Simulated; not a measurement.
**Energy of Ni along an even scaling of the cell**

System: Ni (2 atoms in the cell).
Method: DFT, revPBE, plane waves (420 eV) with PAW, scalar-relativistic, no spin polarisation.

The 5 runs differ only in the geometry, by an even scaling of the cell at fixed fractional positions.

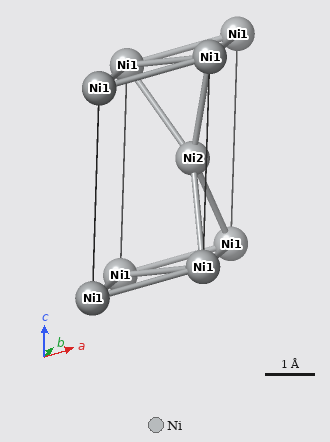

Figure 1. The structure of run 3 (ball-and-stick view of the reduced cell, seen slightly off an axis; atoms are numbered from 1 in the order of the input).

## Input of run 3
```yaml
crystal:
  lattice:
    - [-2.9660166606, 2.9663436363, 1.2256011131]
    - [2.9663436363, -2.9660166606, 1.2256011131]
    - [1.5451105245, 1.5451105245, -1.2250022564]
  atoms:
    - { symbol: Ni, position: [2.09121e-05, 0.9999790879, 0.0] }
    - { symbol: Ni, position: [0.7499790879, 0.2500209121, 0.5] }
hamiltonian:
  xc: revpbe
  pseudopotentials:
    kind: paw
    paw:
      Ni: "pseudopotentials/Ni.paw"
basis:
  ecutwfc: 420
  fft_grid_basis: typed
kpoints:
  mp_grid: { grid: [17, 17, 16], shift: [0, 0, 0] }
magnetization:
  spin_polarized: false
scf:
  occupations: { method: fermi_dirac, width: 0.1 }
  lower_state_search: "off"
output:
  stress: true
```

Run 2 differs from it as follows:
```diff
-    - [-2.9660166606, 2.9663436363, 1.2256011131]
-    - [2.9663436363, -2.9660166606, 1.2256011131]
-    - [1.5451105245, 1.5451105245, -1.2250022564]
+    - [-2.8847146624, 2.8850326754, 1.192005948]
+    - [2.8850326754, -2.8847146624, 1.192005948]
+    - [1.5027572314, 1.5027572314, -1.1914235067]
```

## Results, with one run withheld

```csv
run,volume per atom (Å³),"free energy per atom, from the lowest run given (meV)",pressure (GPa)
1,9.887,117.74,31.65
2,10.336,?,?
3,11.235,0.00,0.04
4,11.685,9.28,−6.40
5,12.134,34.64,−11.48
```

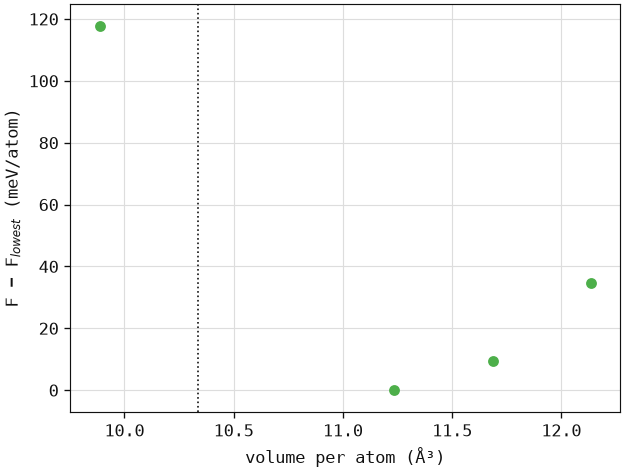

Figure 2. Free energy per atom of the runs given; the dotted line marks run 2.

Fit the runs given and predict run 2.

A quadratic polynomial in V^(−2/3) (the Birch–Murnaghan form), fitted to the 4 runs given, misses them by at most 0.29 meV per atom. With x = V^(−2/3) − 0.20000 Å⁻², it reads F = 0.44101 + 639.99 x + 3.6448e+05 x² (meV per atom). At run 2 it gives 49.43 meV per atom, and the run itself gives 48.06. The slope of the fit gives a pressure −dF/dV of 18.46 GPa there, and the run prints 18.55 GPa. The two needn't agree exactly: the fit is approximate, and the printed stress carries an error of its own. The fit has its minimum at 11.254 Å³ per atom, where V d²F/dV² gives 183 GPa. Cell shape and fractional positions are held, so this is the stiffness under even scaling; the relaxed bulk modulus wasn't computed.

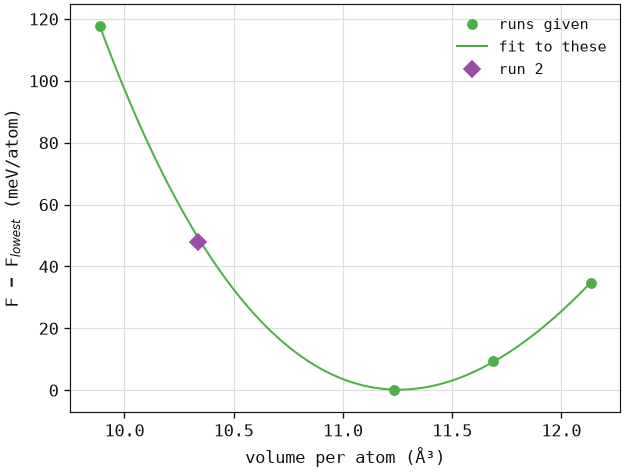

Figure 3. The fit and the withheld run.

## Output, shortened to warnings, some set-up lines, iterations and results (run 2)
```
Basis set: ecut = 420 eV, 389 PW (Γ)
Symmetry: 4 space group operations
k-points: 1233 of 4624
Initial density: superposition of atomic densities (neutral atoms: chi_scale 0, normalization atom), corrected by the library's trained network
[...]
SCF iter   1: F=—  HF=-11686.320749 eV  |F-HF|=—  |Δ(HF+E_count)|=         —  Δρ=6.81e-3  dr2=3.63e-3  ethr=1.77e-3  ⟨swp⟩=4.6  Hψ=99421  notcnv=0
SCF iter   2: F=—  HF=-11686.320624 eV  |F-HF|=—  |Δ(HF+E_count)|=   1.26e-4  Δρ=2.05e-3  dr2=2.84e-4  ethr=1.01e-5  ⟨swp⟩=2.1  Hψ=59169  notcnv=0
SCF iter   3: F=—  HF=-11686.320739 eV  |F-HF|=—  |Δ(HF+E_count)|=   1.15e-4  Δρ=5.53e-4  dr2=1.55e-5  ethr=7.90e-7  ⟨swp⟩=2.5  Hψ=40281  notcnv=0
SCF iter   4: F=—  HF=-11686.320759 eV  |F-HF|=—  |Δ(HF+E_count)|=   2.06e-5  Δρ=1.35e-4  dr2=6.94e-7  ethr=4.30e-8  ⟨swp⟩=2.3  Hψ=41688  notcnv=0
SCF iter   5: F=-11686.320759 eV  HF=-11686.320759 eV  |F-HF|=1.07e-8  |Δ(HF+E_count)|=   6.60e-8  Δρ=2.60e-5  dr2=5.63e-8  ethr=1.93e-9  ⟨swp⟩=2.1  Hψ=39132  notcnv=0
SCF iter   6: F=-11686.320759 eV  HF=-11686.320759 eV  |F-HF|=2.80e-9  |Δ(HF+E_count)|=   3.35e-8  Δρ=5.23e-6  dr2=2.26e-9  ethr=1.57e-10  ⟨swp⟩=3.4  Hψ=113546  notcnv=0
SCF 1 converged in 6 iterations: F = -11686.320759 eV  dr2 = 2.26e-9
SCF converged after 6 iterations
Free energy (F): -11686.320759 eV
Harris-Foulkes:  -11686.320759 eV  (|F-HF|=2.80e-9)
Internal energy: -11686.158594 eV  (E = F + TS)
E sigma→0 (E₀):  -11686.239677 eV
Entropy (-TS):   -0.162165 eV (-81.083 meV/atom)
Fermi energy:    19.329308 eV
--- Per-component energies (eV) ---
  E_band       = -525.432262
  E_kinetic    = 566.922764
  E_local      = -6723.082097  (includes V_loc(G=0)·N_el)
  E_nonlocal   = 1271.192930
  E_hartree    = 2814.583005
  E_xc         = -170.649201
  E_vxc        = -219.970717  (∫ρ·V_xc dr)
  E_paw        = -3266.739837  (= ΣΔE_a)
  E_vpaw       = -1049.659173  (= ΣTr[D̂ρ^β])
  E_aug_tail   = 0.001248  (compensation charges beyond the density's cutoff)
  E_ewald      = -6178.324442
  E_core_change = -0.062964  (= ΣΔE_core)
  E_smearing   = -0.162165  (= −TS)
  E_closure    = 0.000000  (closes the sum)
  Σ components = -11686.320759   (vs F -11686.320759, Δ=0.00e0)
--- Stress (GPa, compression-positive) ---
       18.733664       0.279879      -0.025481
        0.279879      18.733664      -0.025481
       -0.025481      -0.025481      18.169715
  P = ⅓ Tr σ = 18.5457 GPa (185.457 kbar)
```

Notes: The run has no spin polarisation, so a magnetic state may lie lower.

Time and hardware: 5 timed runs behind this (revPBE equation of state; inputs of 2 atoms) took 24 to 28 s of wall time each (median 26 s), on 2 threads of Arm Neoverse N1. The hosts were shared, and the program was a development build.
